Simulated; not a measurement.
System: Mo.

Calculation: a formula put on the sites of a structure type, uncorrected energy per atom over the elements' standard states (H N O F Cl as gases), plane-wave PAW DFT, cell and atoms relaxed at 0 K and 0 GPa, spin start parallel or as listed, metals to 4 meV/atom. Level: r2SCAN, no spin polarisation.

```csv
setting,value
wave cutoff,500 eV
```

The names give the starting types; a cell can relax into another structure.

Predict the energy above the element's standard state of each starting structure type. The cases: alpha-mercury type; simple cubic; indium (bct); fcc.

The lowest is indium (bct), at 0.353 eV/atom; the next, alpha-mercury type, is 0.053 eV/atom higher.

| starting structure type | energy above the element's standard state (eV/atom) | volume per atom (Å³) | final space group number |
| --- | --- | --- | --- |
| alpha-mercury type | 0.406 | 16.05 | 166 |
| simple cubic | 1.216 | 17.41 | 221 |
| indium (bct) | 0.353 | 15.99 | 139 |
| fcc | 0.487 | 15.85 | 225 |

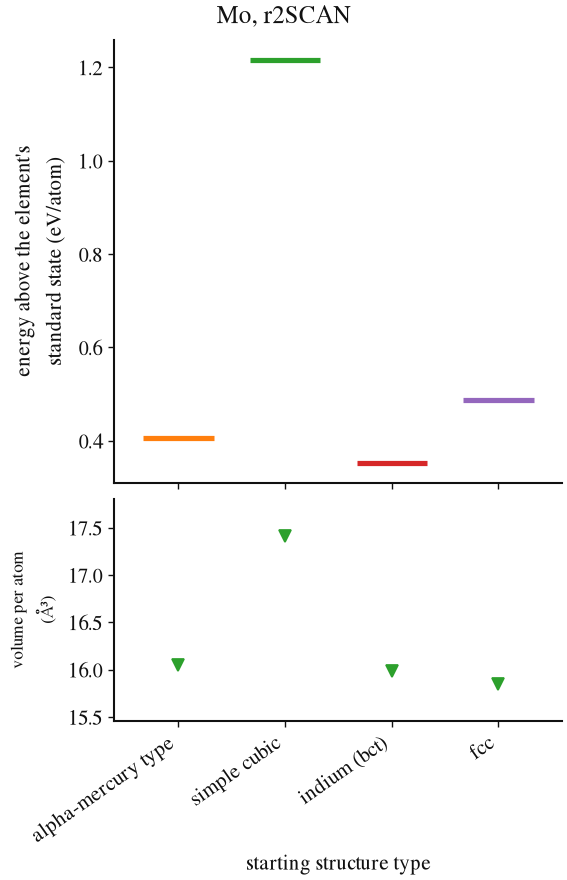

Timing: 4 timed runs behind this (r2SCAN cell relaxation) took 22 s to 2.1 min of wall time each, on one thread (processor not recorded). The program was a development build.
